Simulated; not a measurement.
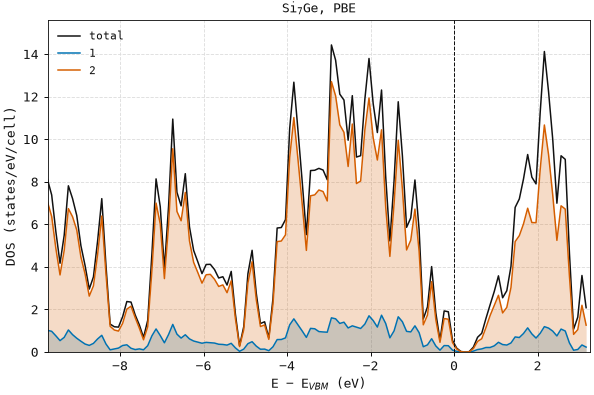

Density of states. Energies are counted from the top of the valence band. The partial curves are projected on Löwdin-orthogonalised atomic shells.

The material is Si$_{7}$Ge, space group P1 (No. 1), 16 atoms in the cell.

Computed with an electronic-structure code: DFT PBE, scalar-relativistic, plane waves, PAW, no spin polarisation, 5×5×5 k mesh, 420 eV cutoff, Gaussian smearing of 0.02 eV.

Assign each number in the legend. The candidates: Ge, Si.

1 is Ge; 2 is Si.

Metal or insulator, going by the density of states?

There is a gap; over the k points computed it is 0.52 eV.

Run time: the PBE single point behind this (16 atoms in its input) took 58 s of wall time on 4 threads of Arm Neoverse V1, with a peak memory of 1.1 GiB. The host was shared, so the time is rough. The program was a development build.
